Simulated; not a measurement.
## Run report: CoSi₃, single-point calculation

The run: single-point calculation of CoSi₃ (4 atoms in the cell). Method and program: DFT PBE, scalar-relativistic, plane waves, PAW, spin-polarised.

The structure was made by swapping elements on the sites of another compound; it need not be a known phase. It belongs to a series of runs on one base structure; here: Cu3Au (L1_2) type (Pm-3m, No. 221). Figures and captions count atoms from 1; the log counts them from 0 in places.

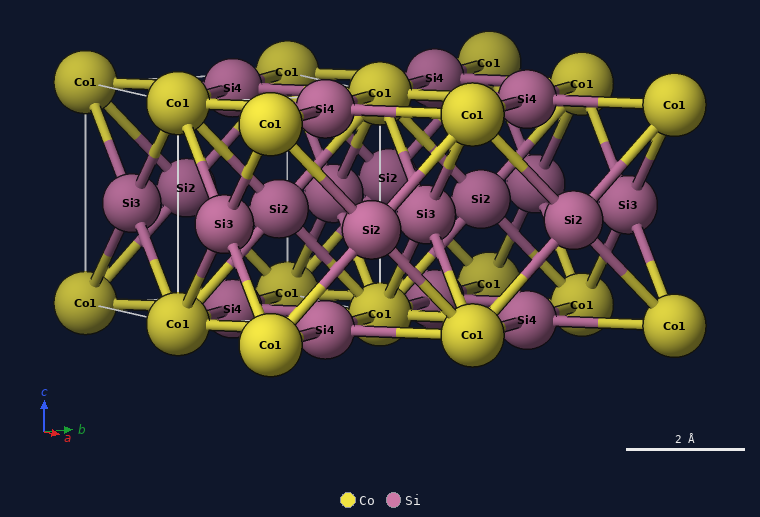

Figure 1. The structure as given in the input (ball-and-stick view of the cell of the calculation, repeated 2 × 2 × 1, seen at an oblique angle; atoms are numbered from 1 in the order of the input).

### Summary

```csv
quantity,value
outcome,converged
space group (tolerance 0.01 Å),Pm-3m (221)
electrons treated,29
free energy,−7032.3848 eV
Fermi energy,12.540 eV
gap on the k-point mesh,none (metallic)
net moment of the cell,0.78 μB
integrated absolute moment,0.85 μB
pressure,−7.27 GPa
largest force (length of the vector),under 0.001 eV/Å
hardware,"1 thread of Intel Xeon @ 2.50GHz (Skylake/Cascade Lake), 189 GiB of memory available, shared host"
wall time,12 s
peak memory,0.35 GiB
```

### Remarks

The cell is under a tension of 7.3 GPa at this level, so it is not at its volume of zero pressure.

### The input
```yaml
crystal:
  lattice:
    - [3.7671724314, 0.0, 0.0]
    - [0.0, 3.7671724314, 0.0]
    - [0.0, 0.0, 3.7671724314]
  atoms:
    - { symbol: Co, position: [0.0, 0.0, 0.0], spin: 3.0 }
    - { symbol: Si, position: [0.0, 0.5, 0.5] }
    - { symbol: Si, position: [0.5, 0.0, 0.5] }
    - { symbol: Si, position: [0.5, 0.5, 0.0] }
basis:
  ecutwfc: 420
kpoints:
  mp_grid: { grid: [6, 6, 6] }
hamiltonian:
  xc: pbe
scf:
  occupations: { method: gaussian, width: 0.1 }
  lower_state_search: "off"
output:
  forces: true
  stress: true
  eigenvalues: true
  populations: true
magnetization:
  spin_polarized: true
```

Launched with:
```bash
dft run input.yaml --threads 1 --pin off --max-ram 2560MiB --backend cpu --events-out ev --progress --plain --runs-dir out
```

### Output
```
Engine: dft, x86_64-unknown-linux-gnu
Pseudopotentials: kind: paw
Pseudopotential: Co, paw, valence charge 17, recommended cutoff 420 eV (normal), Co.paw
Pseudopotential: Si, paw, valence charge 4, recommended cutoff 420 eV (normal), Si.paw
Functional definition: PBE
  parameter kappa = 0.804
  parameter beta = 0.06672455060314922
  exchange = pbe_x(kappa = kappa, mu = beta*pi^2/3)
  correlation = pbe_c(beta = beta)
Crystal: 4 atoms, lattice volume = 53.462 Å³
Basis set: ecut = 420 eV, 1021 PW (Γ), exchange–correlation on 54×54×54 points (8 copies of the dense FFT grid, shifted against one another)
Bands: 20, of which v1, the nominal top of the filled ones, is band 15 counted from 1 (14 counted from 0)
Symmetry: 48 space group operations
Space group: Pm-3m (ITA 221), of the structure as read, at distance tolerance 3.8e-5 Å
Magnetic group: BNS 221.92 (UNI 1594), of the structure as read, at distance tolerance 3.8e-5 Å
k-points: 20 of 216
Non-local potential: Co, projectors of the file, l = 0: 3, l = 1: 2, l = 2: 3, l = 3: 1
Non-local potential: Si, projectors of the file, l = 0: 2, l = 1: 2, l = 2: 2
PAW form: soft (Blöchl's): semilocal exchange-correlation on the pseudo side does not see the compensation charge
PAW one-centre angular grid: Co, 590 points (default); XC on 64 Gauss nodes
PAW one-centre angular grid: Si, 110 points (default); XC on 64 Gauss nodes
Initial density: superposition of atomic densities (chi_scale 0.1, normalization cell)
Starting moments: Σ|m| = 3 μB on 1 of 4 sites
Initial wavefunctions: pseudopotential atomic-orbital guess
Functional: x = pbe(κ = 0.804, μ = 0.2195149727645171), c = pbe(β = 0.06672455060314922)
SCF iter   1: F=—  HF=-7032.618469 eV  |F-HF|=—  |Δ(HF+E_count)|=         —  Δρ=1.73e-1 (↑4.66e-2 ↓1.73e-1)  dr2=9.54e0  dr2_m=5.72e0  M=1.193 μB ∫|m|=1.279 μB  β_m=0.30  ethr=3.10e-3  ⟨swp⟩=5.8  Hψ=3817  notcnv=0
preconditioner: auto → Kerker (q_TF=auto, 2.464 Å⁻¹)  [metal: Δε(μ)=0.048 eV  Ē_g=7.682 eV  σ=0.100 eV  W_gap=0.27  n_scr=18 (ndim 8)  ℏωp=23.3 eV  f_vac=0.000  D(μ)=3.26/eV (n_scr^D=26)]
spin=Collinear: Kerker preconditioning applied to the charge; magnetization (m = ρ↑ − ρ↓) channel mixes plain (no charge-response kernel on spin).
SCF iter   2: F=—  HF=-7032.523309 eV  |F-HF|=—  |Δ(HF+E_count)|=   9.52e-2  Δρ=1.21e-1 (↑1.21e-1 ↓2.98e-2)  dr2=7.04e0  dr2_m=1.20e0  M=1.924 μB ∫|m|=2.275 μB  β_m=0.30  ethr=3.10e-3  ⟨swp⟩=2.8  Hψ=1948  notcnv=0  defer=28
SCF iter   3: F=—  HF=-7031.972018 eV  |F-HF|=—  |Δ(HF+E_count)|=   5.51e-1  Δρ=7.91e-2 (↑7.66e-2 ↓7.91e-2)  dr2=3.44e-1  dr2_m=2.92e0  M=1.500 μB ∫|m|=1.821 μB  β_m=0.30  ethr=3.10e-3  ⟨swp⟩=2.3  Hψ=1623  notcnv=0  defer=30
Mixer restart at iter 3: flushing history
spin-set hold released at iteration 3 (the charge has settled, or the pull on large starting moments outlasts its swing): the magnetisation degrees of freedom join the quasi-Newton model from the next iteration; the mixer history was flushed
SCF iter   4: F=—  HF=-7032.127538 eV  |F-HF|=—  |Δ(HF+E_count)|=   1.56e-1  Δρ=6.09e-2 (↑6.09e-2 ↓5.95e-2)  dr2=1.96e-1  dr2_m=1.74e0  M=1.460 μB ∫|m|=1.742 μB  β_m=0.64  ethr=1.19e-3  ⟨swp⟩=1.5  Hψ=1014  notcnv=0  defer=27
SCF iter   5: F=—  HF=-7032.396176 eV  |F-HF|=—  |Δ(HF+E_count)|=   2.69e-1  Δρ=3.40e-2 (↑2.40e-3 ↓3.40e-2)  dr2=4.81e-1  dr2_m=1.50e-1  M=1.082 μB ∫|m|=1.232 μB  β_m=0.45  ethr=6.76e-4  ⟨swp⟩=2.2  Hψ=1532  notcnv=0  defer=31
SCF iter   6: F=—  HF=-7032.371832 eV  |F-HF|=—  |Δ(HF+E_count)|=   2.43e-2  Δρ=1.34e-2 (↑1.34e-2 ↓2.62e-3)  dr2=8.70e-2  dr2_m=1.74e-2  M=1.149 μB ∫|m|=1.295 μB  β_m=0.72  ethr=6.76e-4  ⟨swp⟩=2.0  Hψ=1359  notcnv=0  defer=28
SCF iter   7: F=—  HF=-7032.379592 eV  |F-HF|=—  |Δ(HF+E_count)|=   7.76e-3  Δρ=7.88e-3 (↑7.88e-3 ↓2.92e-3)  dr2=4.53e-2  dr2_m=4.00e-3  M=1.064 μB ∫|m|=1.175 μB  β_m=0.86  ethr=3.00e-4  ⟨swp⟩=1.5  Hψ=938  notcnv=0  defer=28
SCF iter   8: F=—  HF=-7032.384112 eV  |F-HF|=—  |Δ(HF+E_count)|=   4.52e-3  Δρ=6.78e-3 (↑7.65e-4 ↓6.78e-3)  dr2=2.00e-2  dr2_m=5.40e-3  M=0.899 μB ∫|m|=0.985 μB  β_m=0.93  ethr=1.56e-4  ⟨swp⟩=1.5  Hψ=941  notcnv=0  defer=28
SCF iter   9: F=—  HF=-7032.385324 eV  |F-HF|=—  |Δ(HF+E_count)|=   1.21e-3  Δρ=4.48e-3 (↑8.52e-4 ↓4.48e-3)  dr2=1.07e-2  dr2_m=1.76e-3  M=0.835 μB ∫|m|=0.917 μB  β_m=0.77  ethr=6.89e-5  ⟨swp⟩=1.1  Hψ=831  notcnv=0  defer=28
SCF iter  10: F=—  HF=-7032.384794 eV  |F-HF|=—  |Δ(HF+E_count)|=   5.29e-4  Δρ=8.00e-4 (↑8.00e-4 ↓5.44e-4)  dr2=8.41e-4  dr2_m=8.82e-6  M=0.810 μB ∫|m|=0.885 μB  β_m=0.89  ethr=3.69e-5  ⟨swp⟩=1.5  Hψ=891  notcnv=0  defer=28
SCF iter  11: F=—  HF=-7032.384801 eV  |F-HF|=—  |Δ(HF+E_count)|=   6.38e-6  Δρ=3.72e-4 (↑3.72e-4 ↓2.89e-4)  dr2=1.92e-4  dr2_m=1.03e-6  M=0.794 μB ∫|m|=0.866 μB  β_m=0.94  ethr=2.90e-6  ⟨swp⟩=1.0  Hψ=856  notcnv=0  defer=28
SCF iter  12: F=—  HF=-7032.384799 eV  |F-HF|=—  |Δ(HF+E_count)|=   1.98e-6  Δρ=5.45e-5 (↑5.45e-5 ↓1.25e-5)  dr2=2.05e-6  dr2_m=2.38e-7  M=0.784 μB ∫|m|=0.855 μB  β_m=0.97  ethr=6.62e-7  ⟨swp⟩=1.3  Hψ=789  notcnv=0  defer=28
SCF iter  13: F=—  HF=-7032.384803 eV  |F-HF|=—  |Δ(HF+E_count)|=   3.91e-6  Δρ=1.37e-5 (↑1.37e-5 ↓2.19e-6)  dr2=1.11e-7  dr2_m=1.99e-8  M=0.783 μB ∫|m|=0.853 μB  β_m=0.99  ethr=7.07e-9  ⟨swp⟩=2.3  Hψ=1095  notcnv=0  defer=28
SCF iter  14: F=-7032.384803 eV  HF=-7032.384803 eV  |F-HF|=3.18e-11  |Δ(HF+E_count)|=   2.48e-8  Δρ=5.53e-7 (↑5.53e-7 ↓4.52e-7)  dr2=9.11e-11  dr2_m=1.05e-10  M=0.782 μB ∫|m|=0.852 μB  ethr=3.45e-10  ⟨swp⟩=7.2  Hψ=2934  notcnv=0
SCF 1 converged in 14 iterations: F = -7032.384803 eV  dr2 = 9.11e-11
  greatest PAW one-centre occupation: 1.001 electrons in one spin orbital (limit 2), on the Co atom at site 0 (counted from 0), in its partial waves of l = 1
```

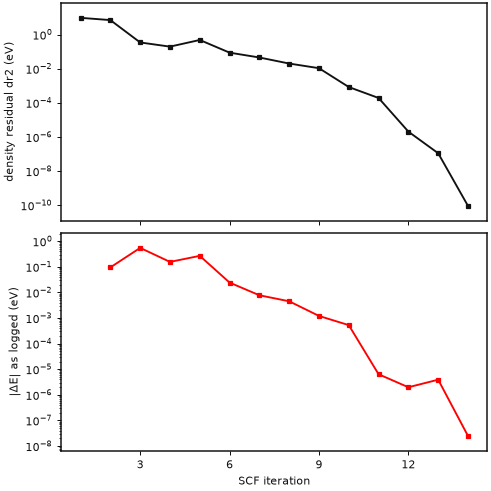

Figure 2. Convergence of the self-consistent field: density residual dr2 and size of the energy change against the SCF iteration. The residual comes down, with one marked jump up, by a factor of about 2.5, at step 5.

```
SCF converged after 14 iterations
Magnetization: 0.7822 μB (14.8911 up, 14.1089 down)
Absolute magnetization: 0.8521 μB (∫|ρ↑−ρ↓|, with the PAW one-centre terms)
Spin contamination: 0.0280 ħ² per cell (⟨S²⟩ above its minimum at these occupations)
Per-site moments (μB) at R_I (Å): [(0.7305423259557627, 1.0988146835085562), (0.01518606030849878, 1.0988146835085562), (0.01518606030849776, 1.0988146835085562), (0.015186060308498745, 1.0988146835085562)]
Free energy (F): -7032.384803 eV
Harris-Foulkes:  -7032.384803 eV  (|F-HF|=3.18e-11)
Internal energy: -7032.368381 eV  (E = F + TS)
E sigma→0 (E₀):  -7032.376592 eV
Entropy (-TS):   -0.016421 eV (-4.105 meV/atom)
Fermi energy:    12.539638 eV
--- Per-component energies (eV) ---
  E_band       = -262.620428
  E_kinetic    = 578.113127
  E_local      = -4222.725503  (includes V_loc(G=0)·N_el)
  E_nonlocal   = 534.216992
  E_hartree    = 1848.390647
  E_xc         = -326.310865
  E_vxc        = -347.822360  (∫ρ·V_xc dr)
  E_paw        = -3055.510453  (= ΣΔE_a)
  E_vpaw       = -501.184079  (= ΣTr[D̂ρ^β])
  E_aug_tail   = 0.000106  (compensation charges beyond the density's cutoff)
  E_ewald      = -2388.542433
  E_smearing   = -0.016421  (= −TS)
  E_closure    = -0.000000  (closes the sum)
  Σ components = -7032.384803   (vs F -7032.384803, Δ=0.00e0)
--- Forces (eV/Å), atoms counted from 1 ---
  atom   1  Co    -0.00000000    -0.00000000    -0.00000000
  atom   2  Si     0.00000000     0.00000000    -0.00000000
  atom   3  Si     0.00000000     0.00000000     0.00000000
  atom   4  Si    -0.00000000    -0.00000000     0.00000000
  max |Σ_I F_I| component: 6.57e-31 eV/Å
--- Stress (GPa, compression-positive) ---
       -7.271229       0.000000       0.000000
        0.000000      -7.271229       0.000000
        0.000000       0.000000      -7.271229
  P = ⅓ Tr σ = -7.2712 GPa (-72.712 kbar)
--- Band table (eV; the first three rows and the last of 40) ---
  k-point 0 ↑: bands = ["-82.5159", "-45.8255", "-45.8255", "-45.8255", "-1.4246", "7.6051", "7.6051", "8.0970", "8.0970", "8.0970", "10.5869", "10.5869", "10.5869", "11.8303", "12.6372", "12.6372", "16.4195", "16.4195", "16.4195", "19.1368"]
  k-point 1 ↑: bands = ["-82.5159", "-45.8258", "-45.8255", "-45.8255", "-1.1474", "5.4709", "7.8379", "8.2043", "8.2043", "9.3850", "10.6130", "10.6454", "10.6454", "12.2835", "12.3248", "13.7631", "15.4506", "15.4506", "15.8014", "17.6742"]
  k-point 2 ↑: bands = ["-82.5159", "-45.8264", "-45.8255", "-45.8255", "-0.3429", "3.2037", "8.4225", "8.4225", "8.4898", "10.3813", "10.6661", "10.9452", "10.9452", "11.2834", "12.3603", "13.6004", "13.6004", "15.1371", "15.6331", "17.2079"]
  k-point 19 ↓: bands = ["-81.6732", "-45.0031", "-45.0031", "-45.0031", "4.8042", "4.8042", "4.8042", "5.2423", "6.9060", "6.9060", "6.9060", "10.9174", "11.7549", "11.7549", "12.6262", "12.6262", "12.6262", "22.0227", "22.0227", "22.2759"]
--- Löwdin populations: 4 sites ---
  site symbol       q [e]    m [muB]
     0     Co     16.5978     0.7066
     1     Si      3.9745     0.0235
     2     Si      3.9745     0.0235
     3     Si      3.9745     0.0235
  spilling = 0.016506 (of n_electrons = 29.000000)
```

### File populations.tsv
```
# site	symbol	l	j	q_up	q_dn
# orbitals = lowdin
# n_electrons = 29.000000
# spilling = 0.016506
0	Co	0_3S	-	0.990719	0.990850
0	Co	0_4S	-	0.302364	0.297471
0	Co	1_3P	-	2.997751	2.997598
0	Co	2_3D	-	4.361375	3.659709
1	Si	0_3S	-	0.705595	0.680933
1	Si	1_3P	-	1.293414	1.294553
2	Si	0_3S	-	0.705595	0.680933
2	Si	1_3P	-	1.293414	1.294553
3	Si	0_3S	-	0.705595	0.680933
3	Si	1_3P	-	1.293414	1.294553
```

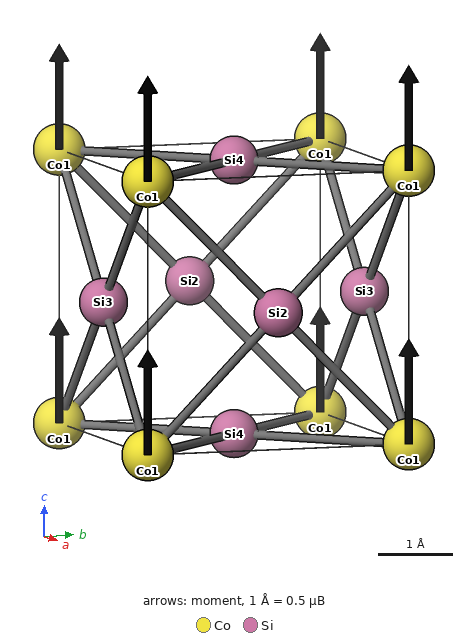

Figure 3. Magnetic moments of the sites as black arrows (ball-and-stick view of the cell of the calculation, seen slightly off an axis; atoms are numbered from 1 in the order of the input); small moments hardly show. The run is collinear, so the axis drawn is arbitrary. Site moments: Co1 (0.73 μB). They are counted near the atoms and needn't add up to the moment of the cell.

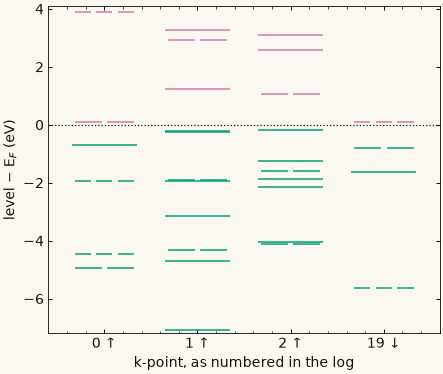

Figure 4. Kohn–Sham levels near the Fermi level (dotted) at the few k-points that the log prints; levels within 0.02 eV of each other stand side by side. The system is metallic on the full mesh.
